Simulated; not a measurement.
System: ZnO.

Computed with an electronic-structure code: relaxed lattice of one prototype by several density functionals, zero stress, symmetry kept, spin-unpolarised plane waves.

```
            setting     value
          prototype  rocksalt
      atoms in cell         2
periodic directions         3
```

What does the calculation give for the volume per atom by functional? The cases: PBEsol; PBE; HSE06; r2SCAN; LDA.

The least value, 9.347 Å³, is that of LDA, and the largest, 10.149 Å³, that of PBE. In rising order: LDA (9.347), PBEsol (9.698), r2SCAN (9.715), HSE06 (9.760), PBE (10.149), in Å³. The lattice constant a, in Å, is 4.265 for PBEsol, 4.330 for PBE, 4.274 for HSE06, 4.268 for r2SCAN and 4.213 for LDA.

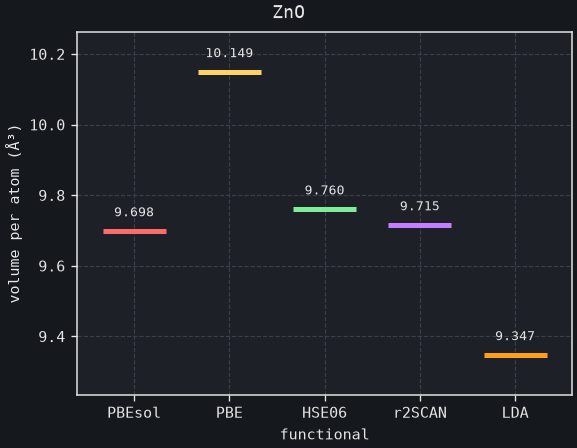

Cost: 5 timed runs behind this (inputs of 2 atoms) took 4.2 to 34 s of wall time each (median 5.5 s), on 2 threads (processor not recorded). The program was a development build.
